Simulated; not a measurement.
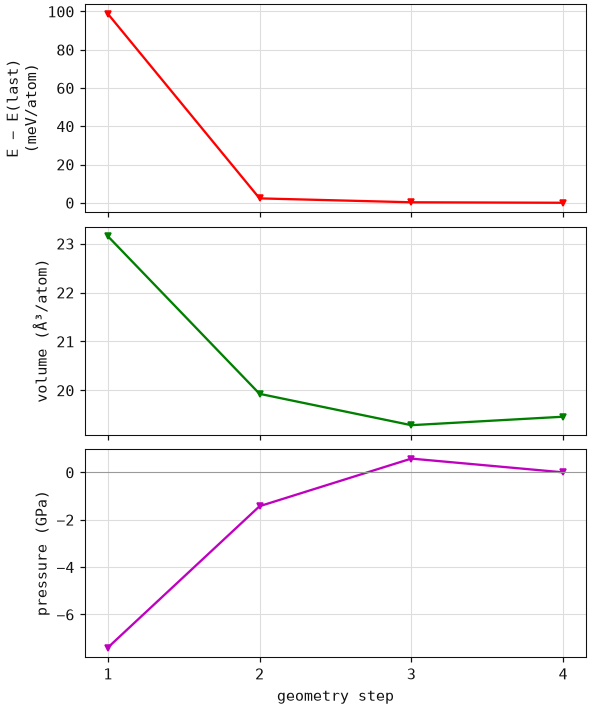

History of a geometry optimisation. Ge (Pm-3n, 8 atoms in the cell); DFT r2SCAN, scalar-relativistic, plane waves, PAW; cutoff 500 eV, 4×4×4 k-mesh, Gaussian smearing of 0.1 eV. Atoms and cell relax. A closing SCF on a freshly chosen basis isn't drawn.

The optimisation met its thresholds at geometry 4, counting the start as the first. The energy fell by about 99 meV/atom from the first step to the last. All forces vanish by symmetry, so only the cell moves. The volume shrinks from 23.2 to 19.5 Å³ per atom (−16 %), as the pressure goes from −7.4 GPa to about 0 GPa.

Run time: the r2SCAN cell relaxation behind this (8 atoms in its input) took 72 s of wall time on one thread (processor not recorded). The program was a development build.
